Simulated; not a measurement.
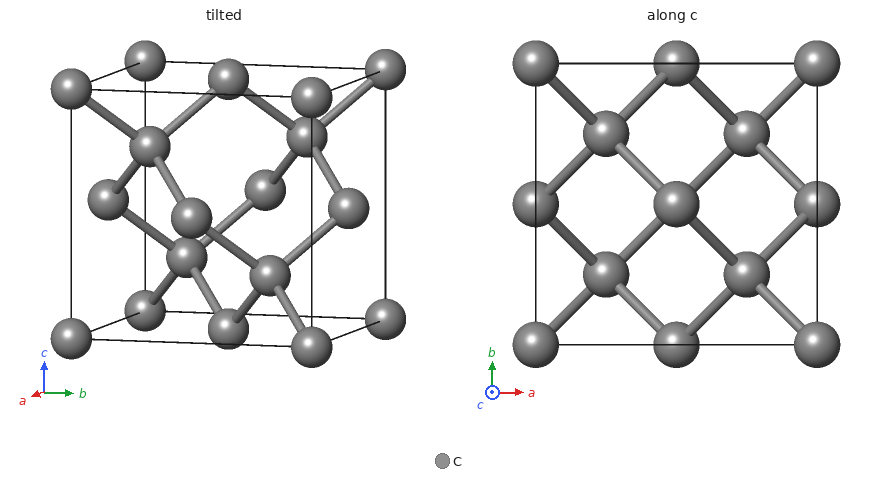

A ball-and-stick rendering, viewed slightly off an axis and along the c axis. Lines trace the edges of the conventional unit cell.

C, diamond, space group Fd-3m (No. 227), a = 3.418 Å, b = 3.418 Å, c = 3.418 Å, α = 90.00°, β = 90.00°, γ = 90.00°. The starting point was a structure type filled with this element by a generator (whether the element takes this form wasn't checked). The cell was then strained or its atoms displaced on purpose. It went into a calculation with the program.

This one geometry was computed with an electronic-structure code (DFT, plane waves, PAW) at three levels of theory: HSE06, PBE and r2SCAN. It was relaxed with r2SCAN and then strained.

> Which level gives the highest pressure at this volume, and what does that say about its equilibrium volume?

Highest: PBE (72.7 GPa), which points to the largest equilibrium volume. Lowest, with the smallest volume: HSE06 (62.9 GPa). Levels within 0.5 GPa of each other can't be told apart.

> How does the band gap change with the level of theory?

PBE: a gap of 4.43 eV, indirect; r2SCAN: a gap of 4.66 eV, indirect; HSE06: a gap of 5.62 eV, indirect.

> Collect the results in a table.

| level | cutoff (eV) | k-mesh of the run's cell | gap (eV) | pressure (GPa) |
| --- | --- | --- | --- | --- |
| HSE06 | 420 | 8×8×8 | 5.62 | 62.9 |
| PBE | 420 | 12×12×12 | 4.43 | 72.7 |
| r2SCAN | 500 | 12×12×12 | 4.66 | 68.9 |

Gaps are taken on the k-mesh, the band path or extra points of each run.

Wall-clock times with 2 atoms in the input: PBE single point, 0.35 s; r2SCAN single point, 0.59 s; HSE06 single point, 6.6 s. They ran on 4 threads of Arm Neoverse V1. Launch command: `dft run input.yaml --threads 4 --pin off --max-ram 4608MiB --backend cpu --events-out ev --progress --plain --runs-dir out`. The times give a sense of scale, and aren't a controlled comparison. The hosts were shared, so the times are rough. The program was a development build.
